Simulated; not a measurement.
Al2O3: single-point calculation

Al2O3 (disordered cell, 20 atoms in the cell), computed with DFT, PBE, plane waves, PAW, spin-polarised.

Some settings of this run were made unusual or wrong on purpose. Figures and captions count atoms from 1; the log counts them from 0 in places.

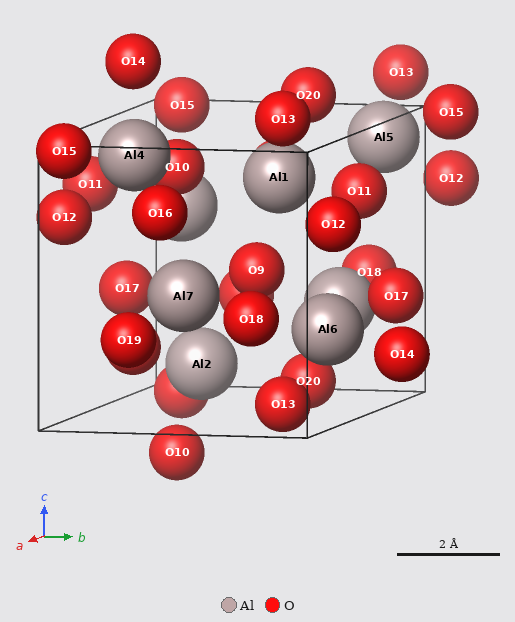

The structure (spheres-only view of the cell of the calculation, seen slightly off an axis; bonded neighbours outside the cell are drawn too; atoms are numbered from 1 in the order of the input). An atom can appear more than once, as a periodic image.

Outcome:

| quantity | value |
| --- | --- |
| outcome | converged |
| electrons treated | 96 |
| free energy | −11124.9767 eV |
| Fermi energy | 9.611 eV |
| gap on the k-point mesh | 1.44 eV |
| net moment of the cell | 0.00 μB |
| integrated absolute moment | 0.00 μB |
| pressure | 11.00 GPa |
| largest force (length of the vector) | 6.194 eV/Å |
| hardware | 2 threads of AMD EPYC (Zen 3), 189 GiB of memory available, shared host |
| wall time | 3.1 min (CPU time 4.6 min) |
| peak memory | 0.79 GiB |

Notes:

A setting was made wrong on purpose: a spin that needn't suit the system (`magnetization`). It hardly changed the energy here: the run converged to that of the sound run within 1 meV per atom. The program warns: starting moments were lost or changed.

The input:
```yaml
crystal:
  lattice:
    - [5.710452, 0.013729, -0.002166]
    - [0.013729, 5.809004, 0.139075]
    - [-0.002166, 0.139075, 5.707601]
  atoms:
    - { symbol: Al, position: [0.5692086036, 0.7060641231, 0.8361224659] }
    - { symbol: Al, position: [0.3449290228, 0.3191640596, 0.1372981075] }
    - { symbol: Al, position: [0.3113413454, 0.2297998894, 0.6838530124] }
    - { symbol: Al, position: [0.8736897855, 0.3011672399, 0.9526307672] }
    - { symbol: Al, position: [0.0504928225, 0.8666875074, 0.8968840822] }
    - { symbol: Al, position: [0.7399753157, 0.9616529784, 0.3372714575] }
    - { symbol: Al, position: [0.9531603369, 0.5185617, 0.4786066079] }
    - { symbol: Al, position: [0.2887113524, 0.8093002963, 0.3523873501] }
    - { symbol: O, position: [0.6050937759, 0.6385171822, 0.515111785] }
    - { symbol: O, position: [0.5726062112, 0.327040725, 0.8635490176] }
    - { symbol: O, position: [0.3694097153, 0.9161495016, 0.7605254979] }
    - { symbol: O, position: [0.8500432862, 0.0301835679, 0.7245960031] }
    - { symbol: O, position: [0.7410912924, 0.7949678879, 0.07149137] }
    - { symbol: O, position: [0.8164268853, 0.2711083372, 0.2705784076] }
    - { symbol: O, position: [0.1480749139, 0.1591770564, 0.0077695849] }
    - { symbol: O, position: [0.1020925346, 0.4959000274, 0.7926760438] }
    - { symbol: O, position: [0.43686174, 0.08112132, 0.409788352] }
    - { symbol: O, position: [0.9976516217, 0.789704073, 0.4120895883] }
    - { symbol: O, position: [0.2010374458, 0.4228525357, 0.361560743] }
    - { symbol: O, position: [0.3598114991, 0.7218033483, 0.0903315134] }
basis:
  ecutwfc: 420
kpoints:
  mp_grid: { grid: [4, 3, 4] }
hamiltonian:
  xc: pbe
scf:
  occupations: { method: fermi_dirac, width: 0.3102 }
  max_iter: 75
output:
  forces: true
  eigenvalues: true
  stress: true
magnetization:
  spin_polarized: true
  initial_magnetization: 1
```

Command:
```bash
dft run input.yaml --threads 2 --pin off --max-ram 5120MiB --backend cpu --events-out ev --progress --plain --runs-dir out
```

The program's output:
```
band count auto-derived: 74 (N_el = 96.0; filled up to band 48; 69 by the electrons, moments and atoms)
Engine: dft, x86_64-unknown-linux-gnu
Pseudopotentials: kind: paw
Pseudopotential: Al, paw, valence charge 3, recommended cutoff 420 eV (normal), Al.paw
Pseudopotential: O, paw, valence charge 6, recommended cutoff 420 eV (normal), O.paw
Functional definition: PBE
  parameter kappa = 0.804
  parameter beta = 0.06672455060314922
  exchange = pbe_x(kappa = kappa, mu = beta*pi^2/3)
  correlation = pbe_c(beta = beta)
Crystal: 20 atoms, lattice volume = 189.221 Å³
Basis set: ecut = 420 eV, 3721 PW (Γ), exchange–correlation on 80×80×80 points (8 copies of the dense FFT grid, shifted against one another)
Bands: 74, of which v1, the nominal top of the filled ones, is band 48 counted from 1 (47 counted from 0)
Symmetry: 1 space group operations
Space group: P1 (ITA 1), of the structure as read, at distance tolerance 5.7e-5 Å
Magnetic group: BNS 1.1 (UNI 1), of the structure as read, at distance tolerance 5.7e-5 Å
k-points: 26 of 48 (time reversal used)
Non-local potential: Al, projectors of the file, l = 0: 2, l = 1: 2, l = 2: 1
Non-local potential: O, projectors of the file, l = 0: 2, l = 1: 2, l = 2: 1
PAW form: soft (Blöchl's): semilocal exchange-correlation on the pseudo side does not see the compensation charge
PAW one-centre angular grid: Al, 110 points (default); XC on 64 Gauss nodes
PAW one-centre angular grid: O, 110 points (default); XC on 64 Gauss nodes
Initial density: superposition of atomic densities (chi_scale 0.1, normalization cell, long waves kept (reshape's long-wave potential 0.07 eV rms))
Starting moments: Σ|m| = 1 μB on 20 of 20 sites
Initial wavefunctions: pseudopotential atomic-orbital guess
Functional: x = pbe(κ = 0.804, μ = 0.2195149727645171), c = pbe(β = 0.06672455060314922)
SCF iter   1: F=—  HF=-11133.784737 eV  |F-HF|=—  |Δ(HF+E_count)|=         —  Δρ=6.63e-2 (↑6.63e-2 ↓6.53e-2)  dr2=3.37e1  dr2_m=3.32e-2  M=1.000 μB ∫|m|=1.000 μB  β_m=1.00  ethr=3.10e-3  ⟨swp⟩=7.3  Hψ=18110  notcnv=0
preconditioner: auto → Kerker (q_TF=auto, 2.437 Å⁻¹)  [metal: Δε(μ)=0.131 eV  Ē_g=17.412 eV  σ=0.310 eV  W_gap=0.10  n_scr=40 (ndim 8)  ℏωp=26.4 eV  f_vac=0.000  D(μ)=2.00/eV (n_scr^D=6)]
spin=Collinear: Kerker preconditioning applied to the charge; magnetization (m = ρ↑ − ρ↓) channel mixes plain (no charge-response kernel on spin).
SCF iter   2: F=—  HF=-11128.665270 eV  |F-HF|=—  |Δ(HF+E_count)|=         —  Δρ=4.06e-2 (↑3.53e-2 ↓4.06e-2)  dr2=1.30e1  dr2_m=5.66e-2  M=0.002 μB ∫|m|=0.114 μB  β_m=0.30  ethr=3.10e-3  ⟨swp⟩=2.0  Hψ=8041  notcnv=0  defer=279
Mixer restart at iter 2: flushing history
preconditioner: auto → Resta (q_TF=auto, 2.437 Å⁻¹)  ε∞=3.5  [insulator: Δε(μ)=2.703 eV  Ē_g=16.798 eV  σ=0.310 eV  W_gap=0.94  n_scr=40 (ndim 8)  ℏωp=26.4 eV  f_vac=0.000  D(μ)=0.03/eV (n_scr^D=0)  ε∞_Penn≈3.5]
spin=Collinear: Resta preconditioning applied to the charge; magnetization (m = ρ↑ − ρ↓) channel mixes plain (no charge-response kernel on spin).
SCF iter   3: F=—  HF=-11126.005097 eV  |F-HF|=—  |Δ(HF+E_count)|=    2.66e0  Δρ=2.32e-2 (↑2.18e-2 ↓2.32e-2)  dr2=4.06e0  dr2_m=2.92e-2  M=0.004 μB ∫|m|=0.091 μB  β_m=0.30  ethr=3.10e-3  ⟨swp⟩=2.4  Hψ=7088  notcnv=0  defer=247
SCF iter   4: F=—  HF=-11125.084152 eV  |F-HF|=—  |Δ(HF+E_count)|=   9.21e-1  Δρ=1.47e-2 (↑1.47e-2 ↓1.26e-2)  dr2=6.89e-1  dr2_m=1.51e-2  M=0.008 μB ∫|m|=0.075 μB  β_m=0.30  ethr=3.10e-3  ⟨swp⟩=3.3  Hψ=7795  notcnv=0  defer=187
SCF iter   5: F=—  HF=-11124.965295 eV  |F-HF|=—  |Δ(HF+E_count)|=   1.19e-1  Δρ=3.36e-3 (↑2.57e-3 ↓3.36e-3)  dr2=2.82e-2  dr2_m=7.87e-3  M=0.006 μB ∫|m|=0.058 μB  β_m=0.30  ethr=7.18e-4  ⟨swp⟩=2.4  Hψ=6296  notcnv=0  defer=166
SCF iter   6: F=—  HF=-11124.970105 eV  |F-HF|=—  |Δ(HF+E_count)|=   4.81e-3  Δρ=2.07e-3 (↑2.07e-3 ↓1.99e-3)  dr2=6.59e-3  dr2_m=4.22e-3  M=0.005 μB ∫|m|=0.045 μB  β_m=0.30  ethr=2.93e-5  ⟨swp⟩=2.6  Hψ=5784  notcnv=0  defer=166
SCF iter   7: F=—  HF=-11124.973639 eV  |F-HF|=—  |Δ(HF+E_count)|=   3.53e-3  Δρ=1.35e-3 (↑1.32e-3 ↓1.35e-3)  dr2=1.78e-3  dr2_m=2.28e-3  M=0.004 μB ∫|m|=0.035 μB  β_m=0.30  ethr=6.87e-6  ⟨swp⟩=2.0  Hψ=6148  notcnv=0  defer=166
SCF iter   8: F=—  HF=-11124.975757 eV  |F-HF|=—  |Δ(HF+E_count)|=   2.12e-3  Δρ=8.69e-4 (↑8.51e-4 ↓8.69e-4)  dr2=1.42e-4  dr2_m=1.24e-3  M=0.003 μB ∫|m|=0.027 μB  β_m=0.30  ethr=1.85e-6  ⟨swp⟩=2.0  Hψ=5537  notcnv=0  defer=166
Mixer restart at iter 8: flushing history
spin-set hold released at iteration 8 (site moments contracting): the magnetisation degrees of freedom join the quasi-Newton model from the next iteration; the mixer history was flushed
SCF iter   9: F=—  HF=-11124.976207 eV  |F-HF|=—  |Δ(HF+E_count)|=   4.51e-4  Δρ=6.47e-4 (↑6.27e-4 ↓6.47e-4)  dr2=8.14e-5  dr2_m=6.81e-4  M=0.002 μB ∫|m|=0.021 μB  β_m=0.65  ethr=1.48e-7  ⟨swp⟩=2.3  Hψ=5733  notcnv=0  defer=166
SCF iter  10: F=—  HF=-11124.976819 eV  |F-HF|=—  |Δ(HF+E_count)|=   6.11e-4  Δρ=5.70e-5 (↑5.70e-5 ↓4.64e-5)  dr2=8.26e-6  dr2_m=2.52e-6  M=0.000 μB ∫|m|=0.003 μB  β_m=0.67  ethr=8.48e-8  ⟨swp⟩=2.0  Hψ=6412  notcnv=0  defer=167
SCF iter  11: F=—  HF=-11124.976680 eV  |F-HF|=—  |Δ(HF+E_count)|=   1.39e-4  Δρ=2.64e-5 (↑2.56e-5 ↓2.64e-5)  dr2=1.88e-6  dr2_m=7.21e-7  M=0.000 μB ∫|m|=0.001 μB  β_m=0.76  ethr=8.61e-9  ⟨swp⟩=2.0  Hψ=6237  notcnv=0  defer=166
SCF iter  12: F=—  HF=-11124.976682 eV  |F-HF|=—  |Δ(HF+E_count)|=   1.64e-6  Δρ=1.15e-5 (↑1.13e-5 ↓1.15e-5)  dr2=4.27e-7  dr2_m=1.19e-7  M=0.000 μB ∫|m|=0.001 μB  β_m=0.84  ethr=1.96e-9  ⟨swp⟩=2.0  Hψ=5641  notcnv=0  defer=166
SCF iter  13: F=—  HF=-11124.976682 eV  |F-HF|=—  |Δ(HF+E_count)|=   3.66e-7  Δρ=7.19e-6 (↑7.19e-6 ↓6.70e-6)  dr2=2.71e-7  dr2_m=7.60e-9  M=0.000 μB ∫|m|=0.000 μB  β_m=0.67  ethr=1.04e-10  ⟨swp⟩=13.6  Hψ=17772  notcnv=0
SCF iter  14: F=—  HF=-11124.976682 eV  |F-HF|=—  |Δ(HF+E_count)|=   3.10e-8  Δρ=1.02e-6 (↑1.02e-6 ↓9.06e-7)  dr2=4.89e-9  dr2_m=2.26e-10  M=-0.000 μB ∫|m|=0.000 μB  β_m=0.72  ethr=1.04e-10  ⟨swp⟩=2.0  Hψ=12162  notcnv=0
SCF iter  15: F=-11124.976682 eV  HF=-11124.976682 eV  |F-HF|=7.28e-11  |Δ(HF+E_count)|=   1.13e-9  Δρ=5.04e-7 (↑4.24e-7 ↓5.04e-7)  dr2=9.77e-10  dr2_m=7.49e-11  M=-0.000 μB ∫|m|=0.000 μB  ethr=5.10e-12  ⟨swp⟩=3.0  Hψ=6625  notcnv=0
SCF 1 converged in 15 iterations: F = -11124.976682 eV  dr2 = 9.77e-10
  greatest PAW one-centre occupation: 0.872 electrons in one spin orbital (limit 2), on the O atom at site 17 (counted from 0), in its partial waves of l = 0
```

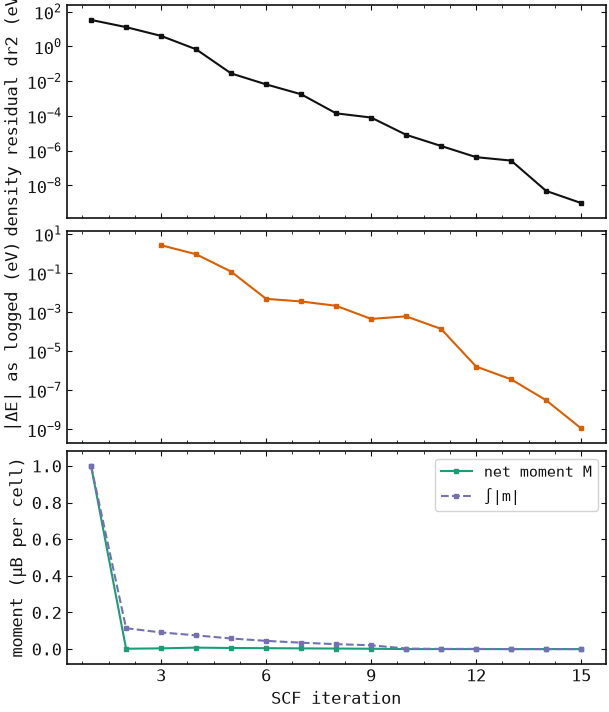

Convergence of the self-consistent field: density residual dr2, size of the energy change and magnetic moment against the SCF iteration. The residual falls at every step. The net moment goes from 1.0 to 0.0 μB per cell, and ∫|m| falls to zero.

```
WARN: the starting moments were not kept: the SCF closed with an absolute magnetisation of 1.4e-5 μB, where they sum to 1 μB in size (20 sites). That is at most 0.1 of that sum. Measured as dr2_m measures the in/out step, that magnetisation stands 1.2e-11 eV from none, at or under the dr2_threshold of 1.0e-7 eV: it is no larger than a step whose dr2_m would equal this threshold. The system may hold no moment; this SCF shows only that its start led to no more than that. To try another start: raise the starting moments (crystal.atoms[].spin, magnetization.per_species, magnetization.initial_magnetization, or on a non-collinear deck that types none of these the spinor_matrix: blocks that start its atoms; where the total moment is fixed, keep their sum and leave initial_magnetization as it is; typed ones take the place of any that the run laid by itself, positive ones on a crystal's lanthanoids without a Hubbard term where scf.initial_density.shell_occupations: [] is typed) or, if the notice of its spin-set hold's release reads "site moments contracting" or "site moments show no strong build", lengthen the hold (scf.mixing.spin_hold: { on: { confirm: 4 } }). Each may lead to a state that holds a moment. A second SCF, from the converged charge density, with the starting moments and any scf.initial_density.shell_occupations laid on it anew, would have followed, and was not run: the deck does not ask for one (magnetization.retry_lost_moments is false, the default). To let it run, set magnetization.retry_lost_moments: true and run the deck again, where that key's refused combinations let it; where memory then withholds it, that run's warning says so.
SCF converged after 15 iterations
Magnetization: -0.0000 μB (48.0000 up, 48.0000 down)
Absolute magnetization: 0.0000 μB (∫|ρ↑−ρ↓|, with the PAW one-centre terms)
Spin contamination: 0.0000 ħ² per cell (⟨S²⟩ above its minimum at these occupations)
Per-site moments (μB) at R_I (Å): [(2.606632823850038e-8, 0.7040869524711162), (3.17647221546358e-8, 0.683905427051485), (-4.3811311111018746e-8, 0.7761342537988936), (1.361583511936402e-8, 0.737536971990261), (1.682275845366869e-8, 0.7237223756167545), (7.711027773636826e-8, 0.7481892819748689), (1.193881531629125e-8, 0.6698794240454022), (4.3753399266557364e-8, 0.6820795302024075), (-6.178094269710044e-7, 0.7852916909150921), (-6.028185495672399e-8, 0.7409278882172387), (-1.0108739258707125e-6, 0.7040869524711162), (-2.7248030717723886e-7, 0.7237223756167545), (-2.350010454779127e-7, 0.7269895434878696), (-3.127253381253104e-7, 0.7609873843243555), (-6.891298313027898e-8, 0.6840452786176604), (-4.25996572271277e-8, 0.7968240976831058), (-2.9165853964707467e-7, 0.7583887259281448), (-1.0762421269751563e-7, 0.6698794240454022), (-4.9053208653163255e-8, 0.683905427051485), (-3.817039686190409e-7, 0.6820795302024075)]
Free energy (F): -11124.976682 eV
Harris-Foulkes:  -11124.976682 eV  (|F-HF|=7.28e-11)
Internal energy: -11124.886717 eV  (E = F + TS)
E sigma→0 (E₀):  -11124.931699 eV
Entropy (-TS):   -0.089965 eV (-4.498 meV/atom)
Fermi energy:    9.611243 eV
--- Per-component energies (eV) ---
  E_band       = 49.886191
  E_kinetic    = 2353.639173
  E_local      = -4396.310006  (includes V_loc(G=0)·N_el)
  E_nonlocal   = 652.696539
  E_hartree    = 1645.717413
  E_xc         = -1221.652303
  E_vxc        = -1386.452358  (∫ρ·V_xc dr)
  E_paw        = -5642.099417  (= ΣΔE_a)
  E_vpaw       = -465.152580  (= ΣTr[D̂ρ^β])
  E_aug_tail   = 0.029890  (compensation charges beyond the density's cutoff)
  E_ewald      = -4516.908006
  E_smearing   = -0.089965  (= −TS)
  E_closure    = 0.000000  (closes the sum)
  Σ components = -11124.976682   (vs F -11124.976682, Δ=0.00e0)
--- Forces (eV/Å), atoms counted from 1 ---
  atom   1  Al    -1.00769395     0.60296143    -0.56428755
  atom   2  Al     4.28509920     0.96107833     1.29821314
  atom   3  Al     1.52445872    -1.25663433    -1.19016023
  atom   4  Al    -0.41613103    -1.62345308    -0.02364229
  atom   5  Al     2.12815821    -0.94722501     0.17400373
  atom   6  Al    -0.07536191     0.38330484     2.30121515
  atom   7  Al    -4.95425770    -3.70151516     0.33798746
  atom   8  Al     2.67844813    -0.23553995     3.03216609
  atom   9  O      1.15889732     0.55941652     1.17041365
  atom  10  O     -2.51938364     2.33972464     1.45174995
  atom  11  O     -4.03236206     1.83872608    -2.01022994
  atom  12  O      0.96900187     1.56060553    -0.73505707
  atom  13  O      3.94426700    -0.02105699    -0.61497373
  atom  14  O     -0.74844610     0.11396842    -0.82127008
  atom  15  O     -0.53781716    -2.87237483    -0.68875513
  atom  16  O     -2.84692676     0.69558708    -1.36915200
  atom  17  O      0.23260758     0.33213115    -3.76449726
  atom  18  O      1.13085145     4.16052503    -0.78791394
  atom  19  O      1.29892920     0.15618124     3.40314843
  atom  20  O     -2.21229148    -3.04641333    -0.59896062
  max |Σ_I F_I| component: 4.69e-5 eV/Å
--- Stress (GPa, compression-positive) ---
       12.926830       0.854954      -4.455291
        0.854950       6.171446      -8.717359
       -4.455285      -8.717367      13.898364
  P = ⅓ Tr σ = 10.9989 GPa (109.989 kbar)
--- Band table (eV; the first three rows and the last of 52) ---
  k-point 0 ↑: bands = ["-12.6170", "-11.6477", "-11.0967", "-10.8623", "-10.7324", "-10.4529", "-10.1857", "-9.6933", "-9.2127", "-8.9678", "-8.7485", "-8.4455", "0.0087", "0.3249", "0.8567", "1.0199", "1.0762", "1.2800", "1.6748", "1.8701", "1.9962", "2.4482", "2.6259", "2.8208", "3.1070", "3.2715", "3.6123", "3.7210", "3.9916", "4.3680", "4.4651", "4.6043", "4.7908", "4.9274", "5.1175", "5.3387", "5.4681", "5.6253", "5.7688", "6.0463", "6.2010", "6.3946", "6.6055", "6.8615", "6.9585", "7.1549", "7.6458", "8.3250", "9.8249", "13.1139", "13.3988", "13.5045", "13.7599", "14.5934", "14.7312", "14.9722", "15.3044", "15.4488", "16.1555", "16.4210", "16.5526", "16.6765", "16.8318", "17.2837", "18.0781", "18.2383", "18.4081", "18.7024", "19.1723", "19.4916", "19.8203", "19.9676", "20.2475", "20.6666"]
  k-point 1 ↑: bands = ["-12.5166", "-11.7632", "-11.0965", "-10.9036", "-10.7026", "-10.4840", "-10.1953", "-9.6400", "-9.2616", "-8.9922", "-8.6787", "-8.4382", "-0.0194", "0.3855", "0.7206", "0.9364", "1.1095", "1.4307", "1.7473", "1.8419", "2.1516", "2.5415", "2.7287", "2.9266", "2.9855", "3.3833", "3.6280", "3.7814", "3.8330", "4.1757", "4.4466", "4.5784", "4.7093", "4.8641", "5.0991", "5.2490", "5.4708", "5.6105", "5.7973", "6.0535", "6.2313", "6.3909", "6.5426", "6.8627", "6.9474", "7.1436", "7.5130", "8.2210", "10.4820", "12.7973", "13.1970", "13.4939", "13.8429", "14.4654", "14.8477", "15.0304", "15.2730", "15.5526", "15.8827", "16.4125", "16.5288", "16.7985", "16.9845", "17.1897", "17.7608", "18.0808", "18.5835", "18.7137", "19.1770", "19.2689", "19.8764", "20.1336", "20.1716", "20.6565"]
  k-point 2 ↑: bands = ["-12.3595", "-11.9453", "-11.1022", "-10.9266", "-10.6453", "-10.5246", "-10.2202", "-9.5770", "-9.3268", "-9.0079", "-8.6161", "-8.4310", "-0.0285", "0.4720", "0.5753", "0.9044", "0.9949", "1.6863", "1.8110", "2.0555", "2.1386", "2.5195", "2.7522", "2.9666", "3.1090", "3.4132", "3.5712", "3.7208", "3.8786", "4.1330", "4.2422", "4.4320", "4.6491", "4.9119", "5.1945", "5.2440", "5.4161", "5.6681", "5.6932", "5.9527", "6.1670", "6.4204", "6.5484", "6.7403", "6.9760", "7.1924", "7.4534", "8.2104", "11.1920", "12.3309", "13.1120", "13.5275", "13.7047", "14.4243", "14.8167", "15.0800", "15.2988", "15.6892", "15.8220", "16.1676", "16.5665", "16.7543", "17.0651", "17.3368", "17.5560", "18.0272", "18.5574", "18.9007", "19.0370", "19.2918", "19.8241", "20.0696", "20.1945", "20.3278"]
  k-point 25 ↓: bands = ["-12.2474", "-11.7437", "-11.2806", "-10.9933", "-10.9016", "-10.5713", "-10.1523", "-9.5455", "-9.3156", "-8.9370", "-8.5752", "-8.4954", "0.2222", "0.5791", "0.8255", "0.9927", "1.3969", "1.5818", "1.9204", "1.9333", "2.2784", "2.4790", "2.5822", "2.8818", "3.0650", "3.2329", "3.4185", "3.6088", "3.9394", "4.0276", "4.1827", "4.4093", "4.5182", "4.8725", "4.9807", "5.3454", "5.3835", "5.6174", "5.7811", "5.8583", "6.1360", "6.3527", "6.4278", "6.6118", "6.9002", "7.1261", "7.4908", "8.3206", "11.7815", "12.6222", "13.2335", "13.5529", "13.9420", "14.2175", "14.4881", "14.6491", "14.9976", "15.0751", "15.8145", "16.1502", "16.4771", "16.9197", "17.2466", "17.6532", "18.0229", "18.2839", "18.5289", "18.8104", "19.1217", "19.3206", "19.5475", "19.8215", "20.1734", "20.6905"]
```
